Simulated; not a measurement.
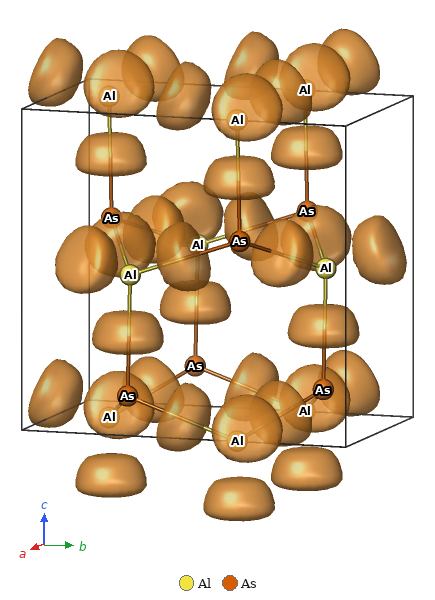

Figure 1: AlAs. Isosurface of the ELF at 0.75 (orange), seen slightly off an axis. Core shells and regions of very low density are left out. Sticks mark near contacts.

Space group Cmc2₁; started from the wurtzite prototype, which need not be the ambient phase; changed on purpose from its base cell (uniaxial x strain +5.0%).

All numbers below come from an electronic-structure code, DFT, PBE, plane waves, PAW.

Input file:

```
crystal:
  lattice:
    - [4.2073290267, 0.0, 0.0]
    - [-2.1036645134, 3.4701464945, 0.0]
    - [0.0, 0.0, 6.5841379821]
  atoms:
    - { symbol: Al, position: [0.3347607823, 0.6695215647, -0.0013360756] }
    - { symbol: Al, position: [0.6652392177, 0.3304784353, 0.4986639244] }
    - { symbol: As, position: [0.3269168681, 0.6538337362, 0.3763360756] }
    - { symbol: As, position: [0.6730831319, 0.3461662638, 0.8763360756] }
kpoints:
  mp_grid: { grid: [12, 12, 4] }
  band_path:
    path:
      - [0.0, 0.0, 0.0]
      - [0.5, 0.0, 0.0]
      - [0.3333333333, 0.3333333333, 0.0]
      - [0.0, 0.0, 0.5]
      - [0.5, 0.0, 0.5]
      - [0.3333333333, 0.3333333333, 0.5]
    npoints: 1
hamiltonian:
  xc: pbe
scf:
  occupations: { method: fermi_dirac, width: 0.02 }
  n_extra_bands: 5
output:
  forces: true
  stress: true
  eigenvalues: true
  write_density: true
  write_potential: true
  elf: true
  volumetric_format: npy
```

Command:

```sh
dft run input.yaml --threads 4 --pin off --max-ram 4608MiB --backend cpu --events-out ev --progress --plain --runs-dir out
```

Below, planes, directions and counts refer to the conventional cell (a = 4.21 Å, b = 6.94 Å, c = 6.58 Å, α = 90.00°, β = 90.00°, γ = 90.00°).

Identify the bonds, lone pairs and shells in this picture.

Answer. The surface consists of 16 regions between bonded Al–As atoms (shared pairs), counted in one cell of 8 atoms. Any copies at cell faces, edges or corners count once. Along the contacts the grid gives the following. Al–As (2.48 Å): the ELF peaks at about 0.90 between the atoms; a shared electron pair.

Cost: the PBE single point behind this (4 atoms in its input) took 9.2 s of wall time on 4 threads of Arm Neoverse V1, with a peak memory of 0.52 GiB. The host was shared with other jobs. The program was a development build.
